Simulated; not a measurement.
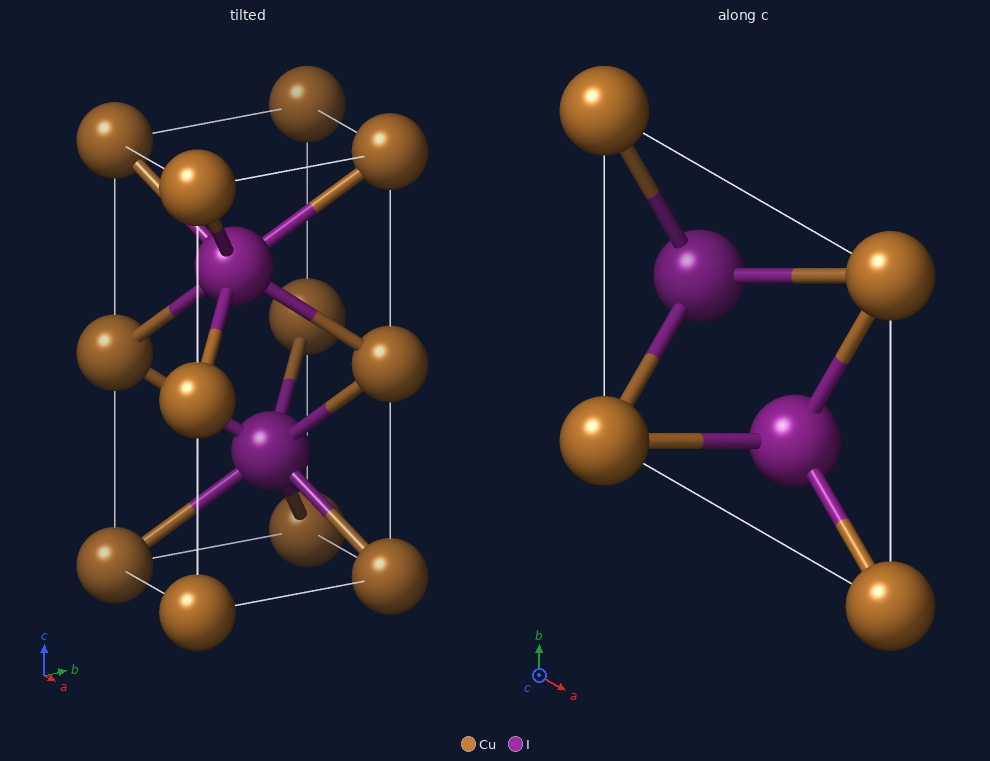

Structure drawing (ball-and-stick), viewed slightly off an axis and along the c axis. The edges of the conventional unit cell are marked.

CuI, nickel arsenide (NiAs) type, space group P6_3/mmc (No. 194), a = 4.147 Å, b = 4.147 Å, c = 6.336 Å, α = 90.00°, β = 90.00°, γ = 120.00°. The structure comes from a structure type filled with these elements by a generator (whether the compound takes this form wasn't checked). Earlier steps of the study may have refined or changed the cell and positions. It went into a calculation with the program.

This one geometry was computed with an electronic-structure code (DFT, plane waves, PAW) at six levels of theory: dielectric-dependent PBE0 (fraction 1/eps_inf of PBE), HSE06, PBE0, r2SCAN, LDA and PBE with spin-orbit coupling. It was relaxed beforehand with r2SCAN.

Q: Which level gives the highest pressure at this volume, and what does that say about its equilibrium volume?

A: Highest: dielectric-dependent PBE0 (fraction 1/eps_inf of PBE) (0.7 GPa), HSE06 (1.0 GPa), PBE0 (1.0 GPa) and PBE with spin-orbit coupling (0.7 GPa), which points to the largest equilibrium volume. Lowest, with the smallest volume: LDA (-5.1 GPa). Levels within 0.5 GPa of each other can't be told apart.

Q: How does the band gap change with the level of theory?

A: LDA: a gap of 0.39 eV, indirect; PBE with spin-orbit coupling: a gap of 0.42 eV, indirect; r2SCAN: a gap of 0.84 eV, indirect; dielectric-dependent PBE0 (fraction 1/eps_inf of PBE): a gap of 1.20 eV, indirect; HSE06: a gap of 1.91 eV, indirect; PBE0: a gap of 2.58 eV, indirect.

Q: Collect the results in a table.

A:
| level | cutoff (eV) | k-mesh of the run's cell | gap (eV) | pressure (GPa) |
| --- | --- | --- | --- | --- |
| dielectric-dependent PBE0 (fraction 1/eps_inf of PBE) | 420 | 6×6×4 | 1.20 | 0.7 |
| HSE06 | 420 | 6×6×4 | 1.91 | 1.0 |
| PBE0 | 420 | 6×6×4 | 2.58 | 1.0 |
| r2SCAN | 500 | 12×12×4 | 0.84 | 0.0 |
| LDA | 420 | 12×12×4 | 0.39 | -5.1 |
| PBE with spin-orbit coupling | 420 | 12×12×4 | 0.42 | 0.7 |

Gaps are taken on the k-mesh, the band path or extra points of each run.

Run times: 6 timed runs behind this (inputs of 4 atoms) needed 14 s to 14 min of wall time each (median 6 min), on 2 threads of Intel Xeon at 2.5 GHz (Skylake/Cascade Lake). For example: LDA single point, 14 s; r2SCAN single point, 38 s; PBE0 single point, 10 min; HSE06 single point, 11 min. Launch command: `dft run input.yaml --threads 2 --pin off --max-ram 2211MiB --backend cpu --events-out ev --progress --plain --runs-dir out`. The times give a sense of scale, and aren't a controlled comparison. The hosts were shared with other jobs. The program was a development build.
